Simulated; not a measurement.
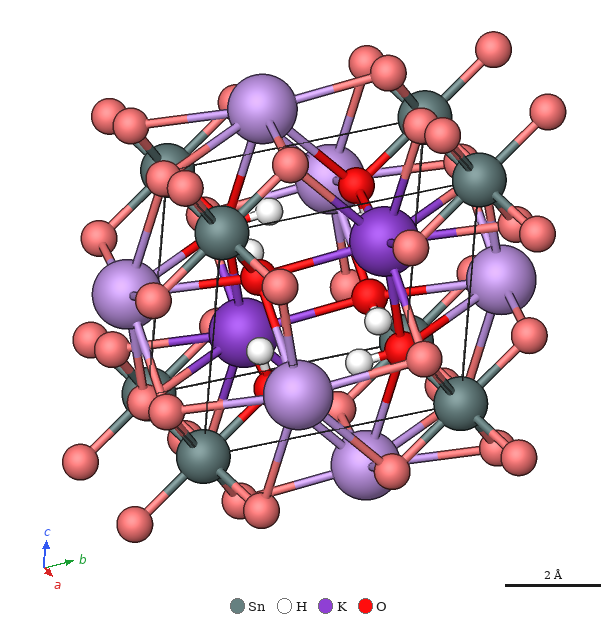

Figure: ball-and-stick view slightly off an axis. The edges of the simulation cell are marked. Bonded atoms from the next cells complete the picture, in fainter colours.

```yaml
crystal:
  lattice:
    - [3.25136, 1.87717, 4.24601]
    - [-3.25136, 1.87717, 4.24601]
    - [0.00000, -3.75435, 4.24601]
  atoms:
    - { symbol: Sn, position: [0.00000, 0.00000, 0.00000] }
    - { symbol: H, position: [0.23731, 0.35901, 0.79787] }
    - { symbol: H, position: [0.79787, 0.23731, 0.35900] }
    - { symbol: H, position: [0.35900, 0.79787, 0.23731] }
    - { symbol: H, position: [0.76269, 0.64099, 0.20213] }
    - { symbol: H, position: [0.20213, 0.76269, 0.64099] }
    - { symbol: H, position: [0.64099, 0.20213, 0.76269] }
    - { symbol: K, position: [0.28715, 0.28715, 0.28715] }
    - { symbol: K, position: [0.71285, 0.71285, 0.71285] }
    - { symbol: O, position: [0.29600, 0.17780, 0.79860] }
    - { symbol: O, position: [0.79860, 0.29600, 0.17780] }
    - { symbol: O, position: [0.17780, 0.79860, 0.29600] }
    - { symbol: O, position: [0.70400, 0.82220, 0.20140] }
    - { symbol: O, position: [0.20140, 0.70400, 0.82220] }
    - { symbol: O, position: [0.82220, 0.20140, 0.70400] }
```

Computational set-up: DFT, PAW plane waves, r2SCAN, a basis cut at 500 eV, a 4×4×4 sampling of the Brillouin zone, Gaussian smearing of 0.21 eV, no spin polarisation.

What does a Bader analysis give?

K +0.87 e; Sn +2.61 e; H +0.59 e; O -1.31 e.

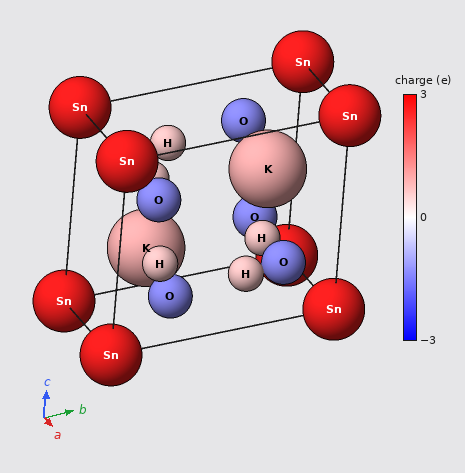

The atoms coloured by those charges.

Shown is a structure as deposited in the Crystallography Open Database, as it stood before any relaxation. It went into a calculation with the program.

Run time: the run behind this (15 atoms in its input) needed 2.6 min of wall time on one thread of Arm Neoverse V2, with a peak memory of 0.83 GiB. Launch command: `dft run input.yaml --threads 1 --pin off --max-ram 2560MiB --backend cpu --events-out ev --progress --plain --runs-dir out`. The host was shared, and the program was a development build.
